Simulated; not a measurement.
# Σ5 (210) boundary in fcc Pt with Al (substitutional): structure and resistance

How much does the Σ5 (210) boundary in fcc Pt with Al (substitutional) reflect electrons?

Calculated with an electronic-structure code; plane-wave DFT, PBE, PAW files; relaxation of a bicrystal slab with its lowest layers held; PAW set soft_1, in the first sound run; inputs show where later runs differ.

**1. The structure**

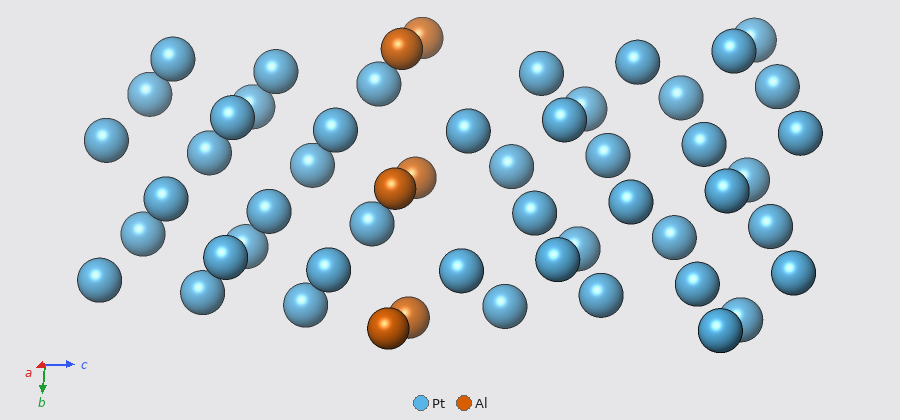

The starting structure, seen from the side, with the c axis across the page (platinum blue, aluminium orange). 1×2×1 cells are drawn. Some periodic images of atoms are drawn too.

The cell holds 21 atoms: 20 Pt and 1 Al. Its edges and angles: a = 4.803 Å, b = 3.922 Å, c = 29.416 Å, α = 90.0°, β = 90.0°, γ = 65.9°. It derives from Pt. built on the (2 1 0) plane; 2 overlapping atoms removed and the grains opened by 0 Å. Vacuum lies along c.

**2. Relaxing the bicrystal**

The boundary is built by mirroring the lower grain in the boundary plane and removing any atoms that overlap; then the Al is put in at the boundary. A thin bicrystal slab is relaxed first, with the lowest layers held and the upper grain free to shift and open.

File input.yaml:

```yaml
crystal:
  lattice:
    - [4.8032044366, 0.0, 0.0]
    - [1.6010681455, 3.58009721, 0.0]
    - [0.0, 0.0, 29.4157639274]
  atoms:
    - { symbol: Pt, position: [0.6, 0.7, 0.1699768876] }
    - { symbol: Pt, position: [0.2, 0.4, 0.1997888327] }
    - { symbol: Pt, position: [0.8, 0.1, 0.2296007779] }
    - { symbol: Pt, position: [0.4, 0.8, 0.259412723] }
    - { symbol: Pt, position: [0.0, 0.5, 0.2892246681] }
    - { symbol: Pt, position: [0.6, 0.2, 0.3190366132] }
    - { symbol: Pt, position: [0.2, 0.9, 0.3488485583] }
    - { symbol: Pt, position: [0.8, 0.6, 0.3786605034] }
    - { symbol: Pt, position: [0.4, 0.3, 0.4084724485] }
    - { symbol: Al, position: [0.0, 0.0, 0.4382843936] }
    - { symbol: Pt, position: [0.8, 0.6, 0.4979082838] }
    - { symbol: Pt, position: [0.2, 0.9, 0.5277202289] }
    - { symbol: Pt, position: [0.6, 0.2, 0.557532174] }
    - { symbol: Pt, position: [0.0, 0.5, 0.5873441191] }
    - { symbol: Pt, position: [0.4, 0.8, 0.6171560642] }
    - { symbol: Pt, position: [0.8, 0.1, 0.6469680093] }
    - { symbol: Pt, position: [0.2, 0.4, 0.6767799544] }
    - { symbol: Pt, position: [0.6, 0.7, 0.7065918995] }
    - { symbol: Pt, position: [0.0, 0.0, 0.7364038446] }
    - { symbol: Pt, position: [0.4, 0.3, 0.7662157897] }
    - { symbol: Pt, position: [0.8, 0.6, 0.7960277348] }
kpoints:
  mp_grid: { grid: [7, 7, 1] }
hamiltonian:
  xc: pbe
  pseudopotentials: { kind: paw, paw: { folder: soft_1 } }
scf:
  occupations: { method: fermi_dirac, width: 0.1 }
relax:
  f_tol: 0.03
  max_steps: 80
  constraints: [{ sites: [0, 1, 2, 3] }]
```

The run is started by

```
$ dft run input.yaml --threads 4 --pin off --max-ram 15360MiB --backend cpu --events-out ev --progress --plain --runs-dir out
```

Numbers of over 12 decimals in the logs are rounded to 6 here.

The log of the run:

```text
Engine: dft, x86_64-unknown-linux-gnu
Pseudopotentials: kind: paw
Pseudopotential: Pt, paw, valence charge 18, recommended cutoff 420 eV (normal), soft_1/Pt.paw
Pseudopotential: Al, paw, valence charge 3, recommended cutoff 420 eV (normal), soft_1/Al.paw
Functional definition: PBE
  parameter kappa = 0.804
  parameter beta = 0.066725
  exchange = pbe_x(kappa = kappa, mu = beta*pi^2/3)
  correlation = pbe_c(beta = beta)
Crystal: 21 atoms, lattice volume = 505.832 Å³
Basis set: ecut = 420 eV, 9823 PW (Γ), exchange–correlation on 72×54×400 points (8 copies of the dense FFT grid, shifted against one another)
Bands: 218, of which v1, the nominal top of the filled ones, is band 182 counted from 1 (181 counted from 0)
Symmetry: 2 space group operations
Space group: Cm (ITA 8), of the structure as read, at distance tolerance 8.0e-5 Å
k-points: 16 of 49 (time reversal used)
Non-local potential: Pt, projectors of the file, l = 0: 3, l = 1: 2, l = 2: 2, l = 3: 1
Non-local potential: Al, projectors of the file, l = 0: 2, l = 1: 2, l = 2: 1
PAW form: soft (Blöchl's): semilocal exchange-correlation on the pseudo side does not see the compensation charge
PAW one-centre angular grid: Pt, 590 points (default); XC on 64 Gauss nodes
PAW one-centre angular grid: Al, 110 points (default); XC on 64 Gauss nodes
Initial density: superposition of atomic densities (neutral atoms: chi_scale 0, normalization atom)
Initial wavefunctions: pseudopotential atomic-orbital guess
Functional: x = pbe(κ = 0.804, μ = 0.219515), c = pbe(β = 0.066725)
SCF iter   1: F=—  HF=-251035.725301 eV  |F-HF|=—  |Δ(HF+E_count)|=         —  Δρ=7.17e-2  dr2=4.88e1  ethr=3.10e-3  ⟨swp⟩=6.0  Hψ=12640  notcnv=0  defer=101
preconditioner: auto → LDOS  [metal: Δε(μ)=0.014 eV  Ē_g=7.327 eV  σ=0.100 eV  W_gap=0.04  n_scr=134 (ndim 8)  ℏωp=23.5 eV  f_vac=0.305  D(μ)=29.94/eV (n_scr^D=296)  β→1.0]
SCF iter   2: F=—  HF=-251034.406974 eV  |F-HF|=—  |Δ(HF+E_count)|=    1.32e0  Δρ=5.98e-2  dr2=1.98e1  ethr=3.10e-3  ⟨swp⟩=3.0  Hψ=8581  notcnv=0  defer=248
SCF iter   3: F=—  HF=-251028.653791 eV  |F-HF|=—  |Δ(HF+E_count)|=    5.75e0  Δρ=1.24e-2  dr2=1.78e0  ethr=3.10e-3  ⟨swp⟩=2.0  Hψ=6704  notcnv=0  defer=267
SCF iter   4: F=—  HF=-251028.427624 eV  |F-HF|=—  |Δ(HF+E_count)|=   2.26e-1  Δρ=2.68e-3  dr2=2.40e-1  ethr=4.90e-4  ⟨swp⟩=2.1  Hψ=5739  notcnv=0  defer=263
SCF iter   5: F=—  HF=-251028.412152 eV  |F-HF|=—  |Δ(HF+E_count)|=   1.55e-2  Δρ=1.33e-3  dr2=2.57e-2  ethr=6.61e-5  ⟨swp⟩=2.2  Hψ=4580  notcnv=0  defer=263
SCF iter   6: F=—  HF=-251028.411428 eV  |F-HF|=—  |Δ(HF+E_count)|=   7.23e-4  Δρ=3.85e-4  dr2=1.78e-3  ethr=7.08e-6  ⟨swp⟩=2.2  Hψ=4600  notcnv=0  defer=263
SCF iter   7: F=—  HF=-251028.410621 eV  |F-HF|=—  |Δ(HF+E_count)|=   8.07e-4  Δρ=1.92e-4  dr2=5.07e-4  ethr=4.91e-7  ⟨swp⟩=2.0  Hψ=4962  notcnv=0  defer=263
SCF iter   8: F=—  HF=-251028.410610 eV  |F-HF|=—  |Δ(HF+E_count)|=   1.13e-5  Δρ=7.56e-5  dr2=9.17e-5  ethr=1.40e-7  ⟨swp⟩=2.3  Hψ=4645  notcnv=0  defer=263
SCF iter   9: F=-251028.410595 eV  HF=-251028.410603 eV  |F-HF|=8.35e-6  |Δ(HF+E_count)|=   6.33e-6  Δρ=2.84e-5  dr2=9.85e-6  ethr=6.20e-9  ⟨swp⟩=4.8  Hψ=11322  notcnv=0
SCF 1 converged in 9 iterations: F = -251028.410595 eV  dr2 = 9.85e-6
  greatest PAW one-centre occupation: 1.000 electrons in one spin orbital (limit 2), on the Pt atom at site 16 (counted from 0), in its partial waves of l = 0
relax step   1: F+E_penalty+E_count = -251028.41059496 eV  Δ(F+E_penalty+E_count) = +0.000e0 eV  max|allowed force component| = 1.464e0 eV/Å  Δτ_max = 0.0000 Å  (9 SCF iters, dr2 threshold 2.25e-5 eV, accepted)
Initial density: handed on by an earlier stage of this run
Initial wavefunctions: those handed on with the density
iter 1 solved again at ethr=1.18e-3 eV; its pass at ethr=3.10e-3 eV (dr2=4.28e0 eV) is discarded
SCF iter   1: F=—  HF=-251029.491049 eV  |F-HF|=—  |Δ(HF+E_count)|=         —  Δρ=1.36e-2  dr2=4.67e0  ethr=1.18e-3  ⟨swp⟩=1.0  Hψ=11584  notcnv=0  defer=268
preconditioner: auto → LDOS  [metal: Δε(μ)=0.006 eV  Ē_g=7.396 eV  σ=0.100 eV  W_gap=0.02  n_scr=134 (ndim 8)  ℏωp=23.5 eV  f_vac=0.304  D(μ)=32.63/eV (n_scr^D=328)  β→1.0]
SCF iter   2: F=—  HF=-251029.409114 eV  |F-HF|=—  |Δ(HF+E_count)|=   8.19e-2  Δρ=4.81e-3  dr2=1.76e-1  ethr=1.18e-3  ⟨swp⟩=2.1  Hψ=3848  notcnv=0  defer=268
SCF iter   3: F=—  HF=-251029.376789 eV  |F-HF|=—  |Δ(HF+E_count)|=   3.23e-2  Δρ=3.14e-3  dr2=1.60e-1  ethr=4.84e-5  ⟨swp⟩=3.1  Hψ=7546  notcnv=0  defer=268
SCF iter   4: F=—  HF=-251029.351222 eV  |F-HF|=—  |Δ(HF+E_count)|=   2.56e-2  Δρ=9.24e-4  dr2=1.19e-2  ethr=4.42e-5  ⟨swp⟩=2.1  Hψ=4978  notcnv=0  defer=268
SCF iter   5: F=—  HF=-251029.349926 eV  |F-HF|=—  |Δ(HF+E_count)|=   1.30e-3  Δρ=4.44e-4  dr2=2.94e-3  ethr=3.27e-6  ⟨swp⟩=2.1  Hψ=4652  notcnv=0  defer=268
SCF iter   6: F=—  HF=-251029.349700 eV  |F-HF|=—  |Δ(HF+E_count)|=   2.26e-4  Δρ=1.51e-4  dr2=3.20e-4  ethr=8.10e-7  ⟨swp⟩=1.9  Hψ=4429  notcnv=0  defer=268
SCF iter   7: F=-251029.349638 eV  HF=-251029.349674 eV  |F-HF|=3.58e-5  |Δ(HF+E_count)|=   2.59e-5  Δρ=5.23e-5  dr2=4.15e-5  ethr=2.75e-8  ⟨swp⟩=3.0  Hψ=12874  notcnv=0
SCF 2 converged in 7 iterations: F = -251029.349638 eV  dr2 = 4.15e-5
  greatest PAW one-centre occupation: 1.000 electrons in one spin orbital (limit 2), on the Pt atom at site 17 (counted from 0), in its partial waves of l = 0
relax step   2: F+E_penalty+E_count = -251029.34963833 eV  Δ(F+E_penalty+E_count) = -9.390e-1 eV  max|allowed force component| = 6.870e-1 eV/Å  Δτ_max = 0.1991 Å  (7 SCF iters, dr2 threshold 1.00e-4 eV, accepted)
iter 1 solved again at ethr=3.45e-4 eV; its pass at ethr=3.10e-3 eV (dr2=1.25e0 eV) is discarded
SCF iter   1: F=—  HF=-251029.799019 eV  |F-HF|=—  |Δ(HF+E_count)|=         —  Δρ=1.16e-2  dr2=1.16e0  ethr=3.45e-4  ⟨swp⟩=1.3  Hψ=11560  notcnv=0  defer=264
preconditioner: auto → LDOS  [metal: Δε(μ)=0.010 eV  Ē_g=7.387 eV  σ=0.100 eV  W_gap=0.02  n_scr=134 (ndim 8)  ℏωp=23.5 eV  f_vac=0.305  D(μ)=32.46/eV (n_scr^D=328)  β→1.0]
SCF iter   2: F=—  HF=-251029.742715 eV  |F-HF|=—  |Δ(HF+E_count)|=   5.63e-2  Δρ=4.45e-3  dr2=1.48e-1  ethr=3.19e-4  ⟨swp⟩=2.0  Hψ=5307  notcnv=0  defer=264
SCF iter   3: F=—  HF=-251029.703222 eV  |F-HF|=—  |Δ(HF+E_count)|=   3.95e-2  Δρ=1.72e-3  dr2=4.20e-2  ethr=4.07e-5  ⟨swp⟩=3.2  Hψ=7401  notcnv=0  defer=269
SCF iter   4: F=—  HF=-251029.695628 eV  |F-HF|=—  |Δ(HF+E_count)|=   7.59e-3  Δρ=5.53e-4  dr2=3.53e-3  ethr=1.16e-5  ⟨swp⟩=2.0  Hψ=4858  notcnv=0  defer=269
SCF iter   5: F=—  HF=-251029.694270 eV  |F-HF|=—  |Δ(HF+E_count)|=   1.36e-3  Δρ=1.95e-4  dr2=7.73e-4  ethr=9.74e-7  ⟨swp⟩=2.0  Hψ=5111  notcnv=0  defer=269
SCF iter   6: F=—  HF=-251029.694226 eV  |F-HF|=—  |Δ(HF+E_count)|=   4.47e-5  Δρ=9.03e-5  dr2=1.46e-4  ethr=2.13e-7  ⟨swp⟩=2.4  Hψ=4934  notcnv=0  defer=269
SCF iter   7: F=-251029.694199 eV  HF=-251029.694219 eV  |F-HF|=2.00e-5  |Δ(HF+E_count)|=   7.00e-6  Δρ=3.97e-5  dr2=2.22e-5  ethr=8.13e-9  ⟨swp⟩=3.2  Hψ=12115  notcnv=0
SCF 3 converged in 7 iterations: F = -251029.694199 eV  dr2 = 2.22e-5
relax step   3: F+E_penalty+E_count = -251029.69419884 eV  Δ(F+E_penalty+E_count) = -3.446e-1 eV  max|allowed force component| = 5.656e-1 eV/Å  Δτ_max = 0.1943 Å  (7 SCF iters, dr2 threshold 2.95e-5 eV, accepted)
[...]
relax step   4: F+E_penalty+E_count = -251029.92184836 eV  Δ(F+E_penalty+E_count) = -2.276e-1 eV  max|allowed force component| = 3.956e-1 eV/Å  Δτ_max = 0.2000 Å  (7 SCF iters, dr2 threshold 7.04e-5 eV, accepted)
[...]
relax step   5: F+E_penalty+E_count = -251029.98048674 eV  Δ(F+E_penalty+E_count) = -5.864e-2 eV  max|allowed force component| = 1.901e-1 eV/Å  Δτ_max = 0.1947 Å  (7 SCF iters, dr2 threshold 7.66e-5 eV, accepted)
[...]
relax step   6: F+E_penalty+E_count = -251029.99124939 eV  Δ(F+E_penalty+E_count) = -1.076e-2 eV  max|allowed force component| = 2.532e-2 eV/Å  Δτ_max = 0.0663 Å  (7 SCF iters, dr2 threshold 8.34e-6 eV, accepted)
iter 1 solved again at ethr=1.54e-9 eV; its pass at ethr=3.10e-3 eV (dr2=5.59e-6 eV) is discarded
SCF iter   1: F=—  HF=-251029.991280 eV  |F-HF|=—  |Δ(HF+E_count)|=         —  Δρ=2.20e-5  dr2=5.58e-6  ethr=1.54e-9  ⟨swp⟩=1.3  Hψ=8219  notcnv=0  defer=272
SCF iter   2: F=—  HF=-251029.991254 eV  |F-HF|=—  |Δ(HF+E_count)|=   2.60e-5  Δρ=1.23e-5  dr2=1.74e-6  ethr=1.54e-9  ⟨swp⟩=2.0  Hψ=4929  notcnv=0  defer=272
SCF iter   3: F=—  HF=-251029.991254 eV  |F-HF|=—  |Δ(HF+E_count)|=   1.92e-8  Δρ=8.95e-6  dr2=9.62e-7  ethr=4.79e-10  ⟨swp⟩=2.0  Hψ=5118  notcnv=0  defer=272
SCF iter   4: F=-251029.991254 eV  HF=-251029.991254 eV  |F-HF|=2.33e-8  |Δ(HF+E_count)|=   1.71e-7  Δρ=1.67e-6  dr2=3.03e-8  ethr=2.75e-11  ⟨swp⟩=3.4  Hψ=13524  notcnv=0
SCF 7 converged in 4 iterations: F = -251029.991254 eV  dr2 = 3.03e-8
relax step   7: F+E_penalty+E_count = -251029.99125393 eV  Δ(F+E_penalty+E_count) = -4.547e-6 eV  max|allowed force component| = 2.542e-2 eV/Å  Δτ_max = 0.0000 Å  (4 SCF iters, accepted)
SCF converged after 4 iterations
Free energy (F): -251029.991254 eV
Harris-Foulkes:  -251029.991254 eV  (|F-HF|=2.33e-8)
Internal energy: -251028.953187 eV  (E = F + TS)
E sigma→0 (E₀):  -251029.472221 eV
Entropy (-TS):   -1.038067 eV (-49.432 meV/atom)
Fermi energy:    12.089396 eV
--- Per-component energies (eV) ---
  E_band       = -6484.209987
  E_kinetic    = 11949.234254
  E_local      = -421789.065228  (includes V_loc(G=0)·N_el)
  E_nonlocal   = 4086.833742
  E_hartree    = 205532.228235
  E_xc         = -4674.317287
  E_vxc        = -5442.714240  (∫ρ·V_xc dr)
  E_paw        = -190145.922743  (= ΣΔE_a)
  E_vpaw       = -6352.963224  (= ΣTr[D̂ρ^β])
  E_aug_tail   = 0.022466  (compensation charges beyond the density's cutoff)
  E_ewald      = 144012.033374
  E_smearing   = -1.038067  (= −TS)
  E_closure    = 0.000000  (closes the sum)
  Σ components = -251029.991254   (vs F -251029.991254, Δ=0.00e0)
--- Forces (eV/Å), atoms counted from 1 ---
  atom   1  Pt    -0.05840379     0.02611897     0.91053945
  atom   2  Pt     0.05767395    -0.02579257    -0.47430761
  atom   3  Pt     0.18205072    -0.08141556    -0.69151502
  atom   4  Pt    -0.19423298     0.08686363     0.25304474
  atom   5  Pt    -0.00101171     0.00045245    -0.01112526
  atom   6  Pt     0.00238270    -0.00106557    -0.01991484
  atom   7  Pt     0.01263680    -0.00565135     0.00609033
  atom   8  Pt     0.01280641    -0.00572720     0.02051909
  atom   9  Pt    -0.00194102     0.00086805     0.02542217
  atom  10  Al    -0.01289133     0.00576518     0.02042237
  atom  11  Pt     0.00887882    -0.00397073     0.00668498
  atom  12  Pt    -0.01868447     0.00835595    -0.02381685
  atom  13  Pt     0.01978111    -0.00884638    -0.01828240
  atom  14  Pt    -0.00974360     0.00435747    -0.02491988
  atom  15  Pt    -0.00174501     0.00078039     0.00280829
  atom  16  Pt     0.00038671    -0.00017294     0.00002312
  atom  17  Pt     0.00213621    -0.00095534    -0.01522197
  atom  18  Pt    -0.00191711     0.00085736    -0.00350609
  atom  19  Pt    -0.00114519     0.00051214    -0.00033124
  atom  20  Pt     0.00272827    -0.00122012     0.01410211
  atom  21  Pt     0.00024744    -0.00011066     0.02321983
  max |Σ_I F_I| component: 6.47e-5 eV/Å
--- Relaxed structure (7 steps of the walk, 7 accepted, 0 SCFs on fresh bases) ---
  F+E_penalty+E_count = -251029.99125393 eV   max|allowed force component| = 2.542e-2 eV/Å
  atoms:
    - { symbol: Pt, position: [0.600000, 0.700000, 0.1699768876] }
    - { symbol: Pt, position: [0.200000, 0.400000, 0.199789] }
    - { symbol: Pt, position: [0.8, 0.100000, 0.2296007779] }
    - { symbol: Pt, position: [0.400000, 0.800000, 0.259412723] }
    - { symbol: Pt, position: [-0.012409, 0.506204, 0.292124] }
    - { symbol: Pt, position: [0.582708, 0.208646, 0.322715] }
    - { symbol: Pt, position: [0.196868, 0.901566, 0.352905] }
    - { symbol: Pt, position: [0.786448, 0.606776, 0.384364] }
    - { symbol: Pt, position: [0.391629, 0.304186, 0.431926] }
    - { symbol: Al, position: [-0.00758356, 0.00379178, 0.431302] }
    - { symbol: Pt, position: [0.791546, 0.604227, 0.478840] }
    - { symbol: Pt, position: [0.201161, 0.899420, 0.509593] }
    - { symbol: Pt, position: [0.586022, 0.206989, 0.540558] }
    - { symbol: Pt, position: [-0.010621, 0.505310, 0.571159] }
    - { symbol: Pt, position: [0.393435, 0.803283, 0.603406] }
    - { symbol: Pt, position: [0.795084, 0.102458, 0.632950] }
    - { symbol: Pt, position: [0.190932, 0.404534, 0.664303] }
    - { symbol: Pt, position: [0.596401, 0.701799, 0.693388] }
    - { symbol: Pt, position: [0.015363, -0.00768172, 0.727707] }
    - { symbol: Pt, position: [0.405204, 0.297398, 0.758089] }
    - { symbol: Pt, position: [0.796836, 0.601582, 0.780219] }
```

Wall time 5.3 min (4 threads of Intel Xeon Platinum 8259CL at 2.50GHz (Skylake/Cascade Lake), shared host); peak memory 2.9 GiB.

Relaxation path:

```csv
step,energy less that of the first step (eV),largest force component (eV/Å)
1,0.0000,1.4641
2,-0.9390,0.6870
3,-1.2836,0.5656
4,-1.5113,0.3956
5,-1.5699,0.1901
6,-1.5807,0.0253
7,-1.5807,0.0254
```

Forces are held to the 2 operations that the run works with; a distortion that breaks them can't arise in this run.

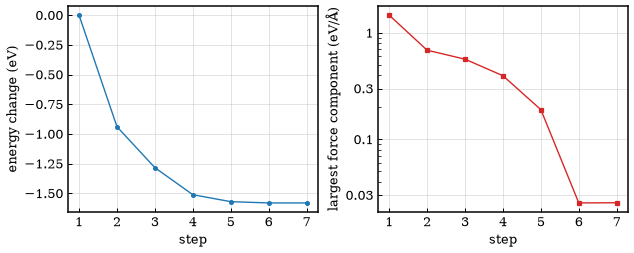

Energy and largest force along the relaxation.

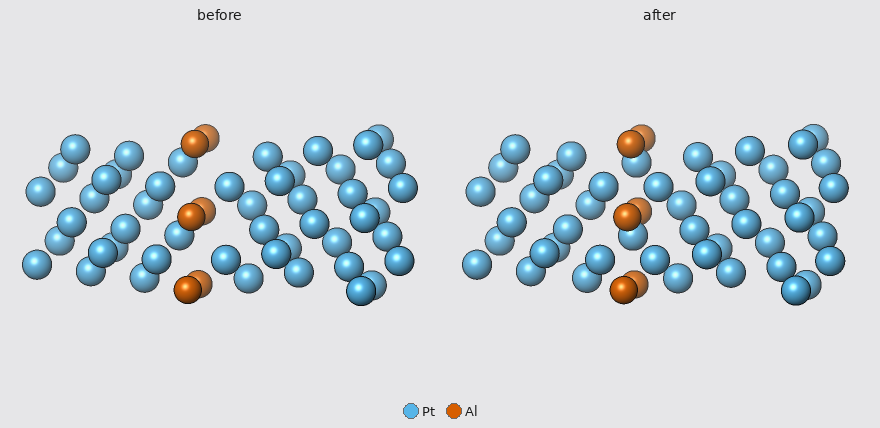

The structure before and after the relaxation, drawn at the same scale.

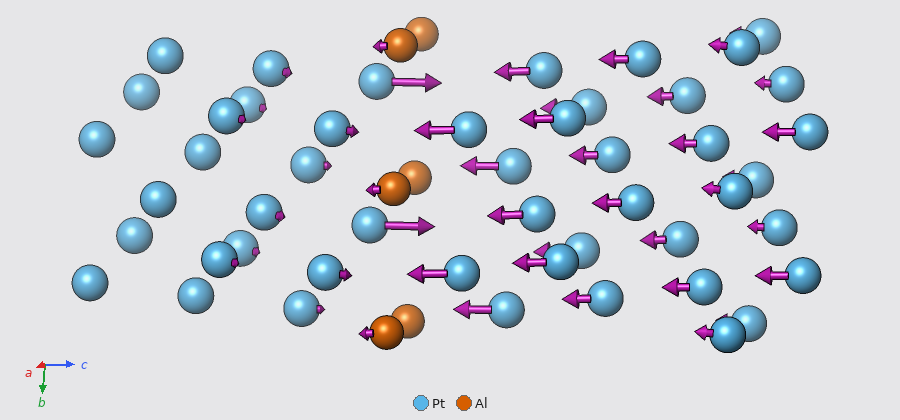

Displacements in the relaxation, exaggerated; the longest in the cell stands for 0.69 Å. 1×2×1 cells are drawn. Some periodic images of atoms are drawn too.

The atoms that moved most (Å):

```csv
atom,dx,dy,dz,length
Pt9,-0.034,0.015,0.690,0.691
Pt11,-0.034,0.015,-0.561,0.562
Pt12,0.005,-0.002,-0.533,0.533
Pt13,-0.056,0.025,-0.499,0.503
Pt14,-0.043,0.019,-0.476,0.478
Pt21,-0.013,0.006,-0.465,0.465
Pt16,-0.020,0.009,-0.412,0.413
Pt15,-0.026,0.012,-0.404,0.406
```

Numbers from this step:

| Item | Value |
| --- | --- |
| free energy | -251029.9913 eV |
| energy at zero smearing | -251029.4722 eV |
| Fermi energy | 12.09 eV |

The largest force component on a free atom ends at 0.025 eV/Å, under the tolerance of 0.03, after 7 steps.

(Continued in part 2 of 2.)

[Logs are printed without paths, hosts, clocks, repeated set-up lines and the standing remarks that a program may print on its own settings, such as how far it seeks lower states.]

[Hosts, paths, dates, database ids (printed as entryN), source tags and the programs' standing remarks are cut or masked in the printed files.]
